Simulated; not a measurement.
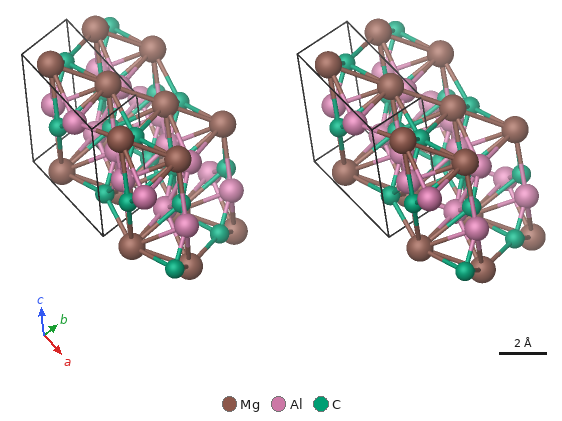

Two geometries of solid MgAl$_{2}$C$_{2}$ (built on the CaBe2N2-140 type type), drawn at one scale. One is the start of a relaxation, the other its converged end. A ball-and-stick model of the cell of the calculation, repeated 2 × 2 × 1 with one cell outlined, seen slightly off an axis.

Computed with DFT, r2SCAN+rVV10, plane waves, PAW. (plane-wave cutoff 500 eV; k-point mesh 6 × 6 × 6; occupations fermi dirac; smearing width 0.03 eV; no spin polarisation; cell and atoms relaxed; force threshold 0.01 eV/Å; at most 120 steps)

**Which geometry has the lower energy?**

The right one is the relaxed one. The largest moves relative to the cell, 0.008 Å, are those of C atoms. Largest moves by element: C 0.008 Å, Al 0.007 Å. Mg stays in place. The drawn cell changes as follows: a = b = c 5.416 → 5.479 Å (+1.1 %), α 104.9° → 107.2°, β 104.9° → 107.2°, γ 119.0° → 114.1°; the volume changes by +5.2 %. Near-neighbour distances that change, for instance: Mg–Mg 2.748 → 2.979 Å, Al–Al 2.468 → 2.416 Å, Al–C 1.898 → 1.869 Å, Al–C 1.970 → 1.942 Å. The space group stays I4/mcm (No. 140). The energy falls by 7.6 meV per atom in 7 accepted moves (9 points after the start). Largest force component: 0.041 eV/Å at the start, 0.00011 eV/Å at the end. Pressure: −1.23 GPa at the start and 0.01 GPa at the end. The line search rejected the trial step at point 6 of the run, counted from 0. At 1 point the geometry stayed and the basis and grid were re-selected for the new cell (energy shift of 0.1 meV per atom at most each time). The run took 37 s on 4 threads of Arm Neoverse V2 (shared host), peak memory 0.91 GiB.
